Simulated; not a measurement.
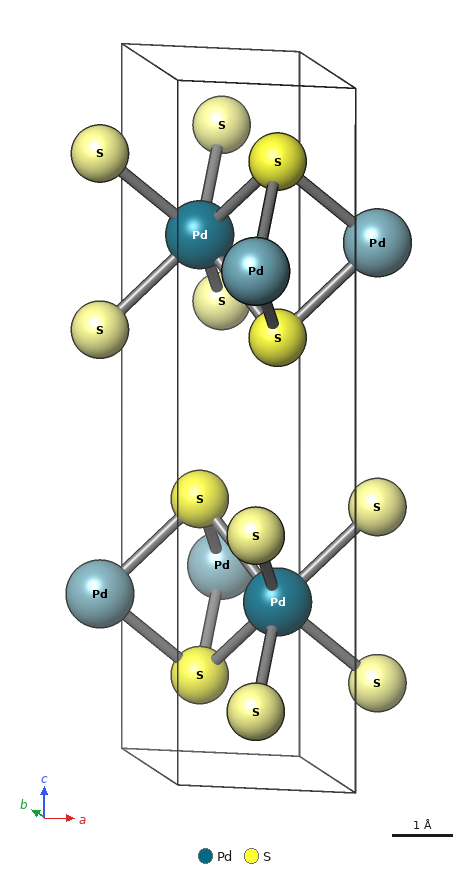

Ball-and-stick representation of a periodic structure, projected slightly off an axis. The conventional unit cell is outlined; an atom on or near a face, edge or corner is repeated at each equivalent position. Atoms of adjacent cells appear where they bond to atoms in the box, in fainter colours. Cell: a = 3.05 Å, b = 3.05 Å, c = 12.10 Å, α = 90.00°, β = 90.00°, γ = 120.00°.

The structure is a generated cell, made by putting these elements into a known structure type (the compound may or may not exist in this form); no relaxation was done. A calculation with the program used it as input.

> Summary of the structure:

The stoichiometry is PdS$_{2}$. The symmetry is that of P6_3/mmc (No. 194), on a primitive hexagonal lattice. Among the common structure types it is 2H molybdenite (MoS₂) type. The cell has 6 atoms, namely 2 Pd, 4 S. The Pd atoms are each bonded to six S in a trigonal prismatic arrangement at about 2.3 Å. Each S has three Pd in a trigonal pyramidal arrangement at about 2.3 Å. Some metal-metal contacts may not be counted. The contacts within bonding distance build PdS2 layers parallel to (001).

Setup: DFT, PAW plane waves, r2SCAN, spin-orbit; plane waves up to 500 eV, k-points about 0.22 Å⁻¹ apart, Fermi-Dirac smearing of 0.1 eV, no moments seeded, so the run stays non-magnetic, spinor wavefunctions.

> Is the electronic structure metallic or gapped?

No gap: in this calculation bands cross the Fermi level.

> How are the electrons shared out in a Bader analysis?

Pd +0.45 e; S -0.23 e.

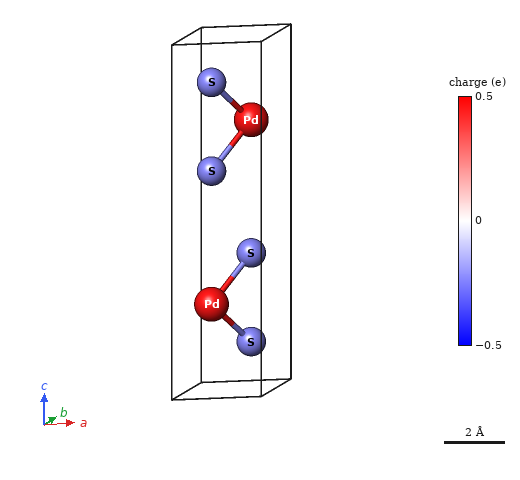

The atoms coloured by those charges. The run's cell of 6 atoms is drawn, so axes and origin can differ from the first picture.

> Does the calculation find this structure at rest?

No. The largest force is 2.07 eV/Å, on S. The pressure is 26.1 GPa, so the cell would expand.

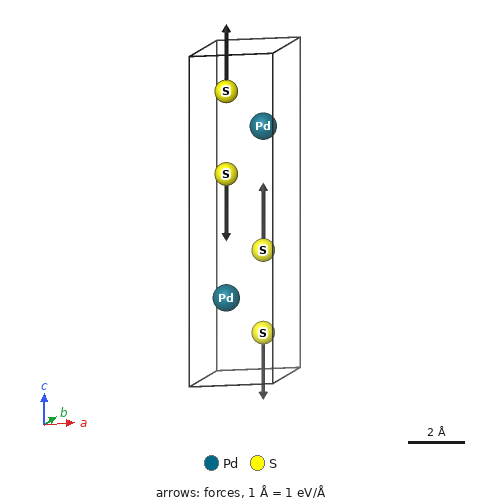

The forces as arrows. The run's cell of 6 atoms is drawn, so axes and origin can differ from the first picture.

The run behind this (6 atoms in its input) took 62 s of wall time on 2 threads (processor not recorded). The program was a development build.
